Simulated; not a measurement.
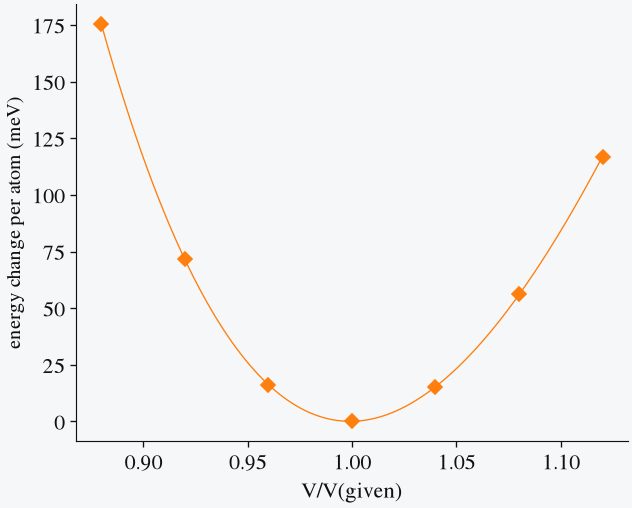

The picture above shows the energy change per atom against V/V(given) for Mn, space group P6/mmm (No. 191).

Cell as given: a = 3.854 Å, b = 3.854 Å, c = 2.423 Å, α = 90.00°, β = 90.00°, γ = 120.00°; 3 atoms.

How it was computed, with an electronic-structure code: plane-wave DFT, scalar-relativistic PAW made under PBE with cores redone for the functional, no dispersion; the given relaxed cell is scaled uniformly, energy at zero smearing counts from the unscaled cell, pressure at the given Fermi-Dirac smearing is positive in compression. Level: PBEsol, spin-polarised.

| setting | value |
| --- | --- |
| wave cutoff | 420 eV |
| smearing width | 0.05 eV |
| k mesh | 11×11×15 |

V(given) is 10.39 Å³/atom.

Question: What equilibrium volume and bulk modulus follow from the curve?

Answer: A third-order Birch–Murnaghan fit gives V0 = 10.38 Å³/atom, B0 = 303 GPa and B′ = 4.4.

Note: search for a lower magnetic state is off.

Timing: 7 timed runs behind this (PBEsol equation of state; inputs of 3 atoms) needed 13 to 22 s of wall time each (median 19 s), on 2 threads (processor not recorded). The program was a development build.
